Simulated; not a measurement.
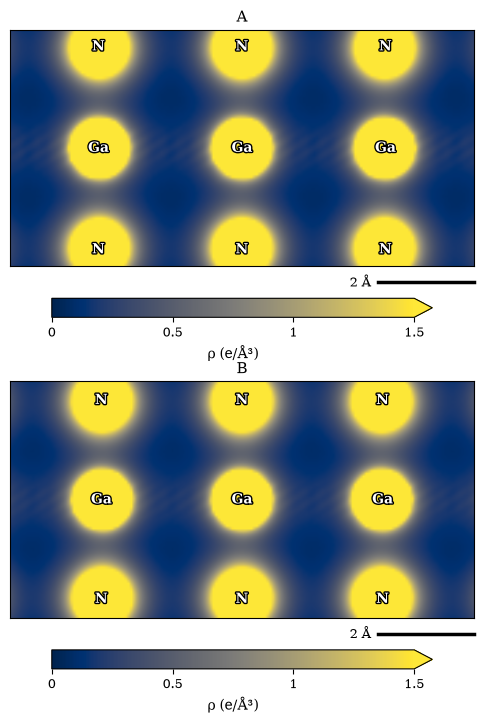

GaN. The valence electron density of two cells that differ in size, on the (101̄) plane of each (indices in the axes of the calculation cell), at one length scale and on one colour scale; one has 8.8 and the other 9.4 Å³ an atom.

Space group Fm-3m; started from the rocksalt prototype, which need not be the ambient phase.

The calculation used an electronic-structure code, DFT, r2SCAN with spin-orbit coupling, plane waves, PAW.

Core electrons are frozen (PAW), and the valence fields are smoothed inside the atomic spheres.

Question: Which panel shows the smaller cell, and what does the compression change?

Answer: Panel B is the smaller cell, by 6 % in volume. From the larger cell to the smaller, the shortest Ga–N contact goes from 2.11 to 2.07 Å, and the density at its midpoint from 0.53 to 0.57 e/Å³; the pressure goes from 0.0 to 17 GPa; the Kohn–Sham gap goes from 1.2 eV to 1.6 eV.

Of two timed runs behind this (inputs of 2 atoms), the shorter needed 4 s of wall time and the longer 5 s, on one NVIDIA H100 GPU, with 2 threads of AMD EPYC 7R13 (Zen 3). The hosts were shared, so the times are rough. The program was a development build.
